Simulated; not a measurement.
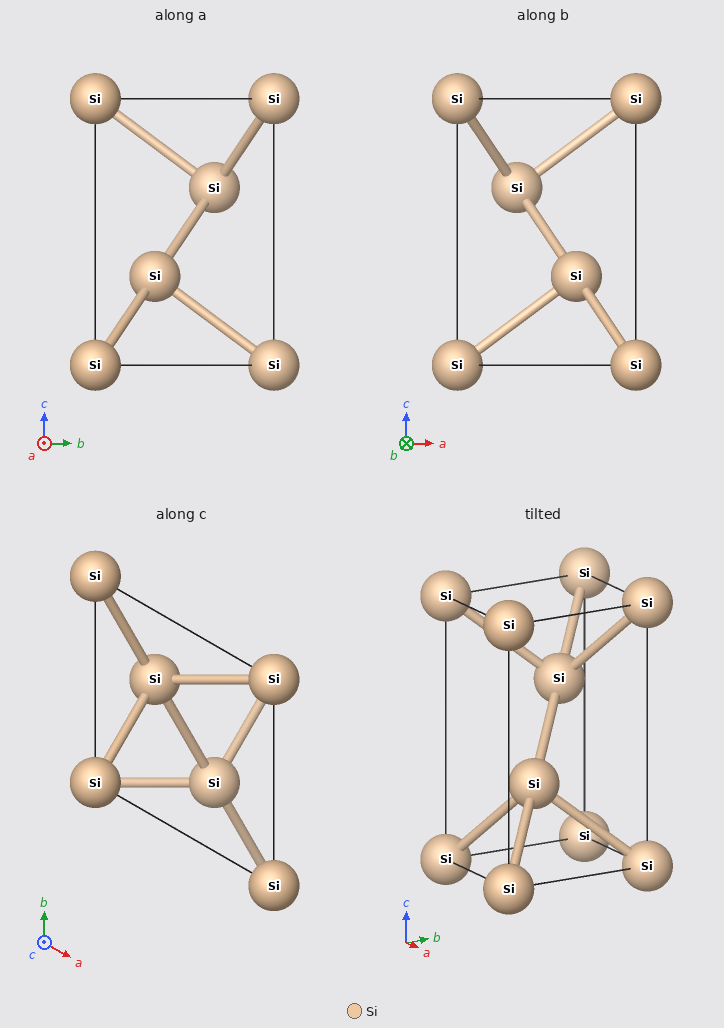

Crystal structure, ball-and-stick style, seen along the a axis, along the b axis, along the c axis and slightly off an axis. The lines enclose the conventional unit cell; boundary atoms appear with their images.

Lattice parameters: a = 3.4880 Å, b = 3.4880 Å, c = 4.5073 Å, α = 90.000°, β = 90.000°, γ = 120.000°.

> Give the atomic positions as a CIF with its space group and independent sites.

```cif
data_structure
_symmetry_space_group_name_H-M 'R -3 m :H'
_symmetry_Int_Tables_number 166
_cell_length_a 3.4880
_cell_length_b 3.4880
_cell_length_c 4.5073
_cell_angle_alpha 90.000
_cell_angle_beta 90.000
_cell_angle_gamma 120.000
_cell_volume 47.49
loop_
_atom_site_label
_atom_site_type_symbol
_atom_site_symmetry_multiplicity
_atom_site_Wyckoff_symbol
_atom_site_fract_x
_atom_site_fract_y
_atom_site_fract_z
_atom_site_occupancy
Si1 Si 3 a 0.0000 0.0000 0.0000 1
```

Origin of the cell: a structure type filled with this element by a generator (whether the element takes this form wasn't checked). This is the structure after a relaxation with the program, DFT PBEsol, scalar-relativistic, plane waves, PAW.

The PBEsol cell relaxation behind this needed 68 s of wall time on one thread (processor not recorded). The program was a development build.
